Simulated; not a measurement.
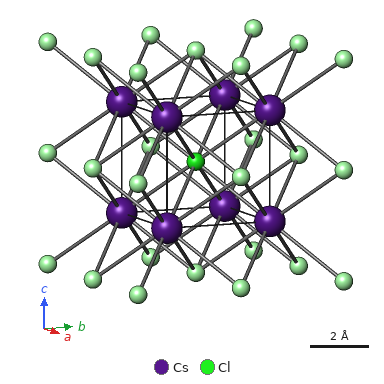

Shown here is a ball-and-stick view of the crystal, taken slightly off an axis. The conventional unit cell is drawn as a box. Bonded atoms from the next cells complete the picture, in fainter colours.

CsCl, caesium chloride (CsCl, B2) type, space group Pm-3m (No. 221), a = 3.924 Å, b = 3.924 Å, c = 3.924 Å, α = 90.00°, β = 90.00°, γ = 90.00°. Starting structure: a structure type filled with these elements by a generator (whether the compound takes this form wasn't checked). The cell was then strained or its atoms displaced on purpose. It was run through an electronic-structure code as a DFT input.

This one geometry was computed with an electronic-structure code (DFT, plane waves, PAW) at three levels of theory: r2SCAN, HSE06 and PBE. It was relaxed with r2SCAN and then strained.

How does the band gap change with the level of theory?

Answer. PBE: a gap of 5.19 eV, direct; r2SCAN: a gap of 5.69 eV, direct; HSE06: a gap of 6.47 eV, direct.

Collect the results in a table.

Answer.
| level | cutoff (eV) | k-mesh of the run's cell | gap (eV) | pressure (GPa) |
| --- | --- | --- | --- | --- |
| r2SCAN | 500 | 6×6×6 | 5.69 | 4.5 |
| HSE06 | 420 | 4×4×4 | 6.47 | 4.7 |
| PBE | 420 | 6×6×6 | 5.19 | 5.1 |

Gaps are taken on the k-mesh, the band path or extra points of each run.

Wall-clock times with 2 atoms in the input: PBE single point, 5.6 s; r2SCAN single point, 11 s; HSE06 single point, 1.7 min. They ran on 4 threads (processor not recorded). Launch command: `dft run input.yaml --threads 4 --pin off --max-ram 3686MiB --backend cpu --events-out ev --progress --plain --runs-dir out`. Each time covers all that its run computed. The program was a development build.
